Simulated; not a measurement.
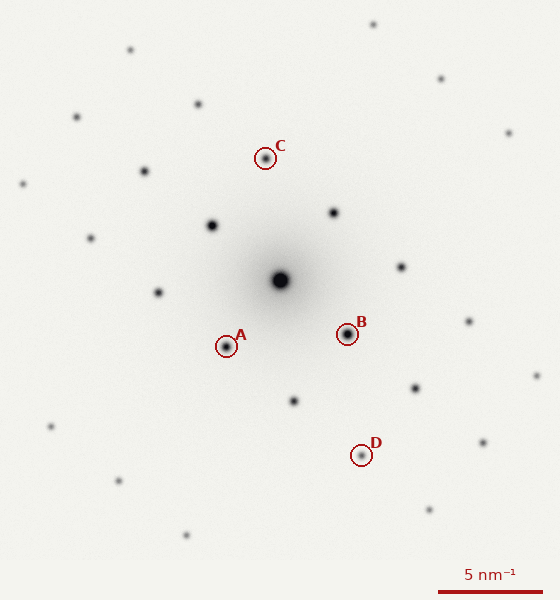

The pattern is a kinematic simulation for 300 kV electrons (no multiple scattering; isotropic B = 0.3 Å²). The zone axis points towards the electron source and the pattern is seen from the source side.

Crystal: Os, space group I4_1/amd (No. 141), a = 4.779 Å, c = 2.799 Å. Structure: the geometry relaxed with DFT r2SCAN, scalar-relativistic, plane waves, PAW; the starting structure was generated, so it need not be a known form of this composition.

| atom | site | symmetry | x | y | z |
| --- | --- | --- | --- | --- | --- |
| Os | 4a | -4m2 | 0.0000 | 0.0000 | 0.0000 |

Spot A is indexed -1 0 1 and spot B 0 -2 0.

Q: Give hkl for C, D.

A: C = −A − B = 1 2 -1 (d = 1.699 Å). D = A + 2B = -1 -4 1 (d = 1.071 Å).

Q: Which zone axis is this?

A: The cross product of A and B is parallel to [101]; every spot obeys hu + kv + lw = 0.

Q: What are the spacings of A and B and the angle between them?

A: d(A) = 2.415 Å, d(B) = 2.389 Å, and the angle is 90.0°.

The r2SCAN cell relaxation behind this (2 atoms in its input) took 4.9 min on one thread (processor not recorded). The program was a development build.
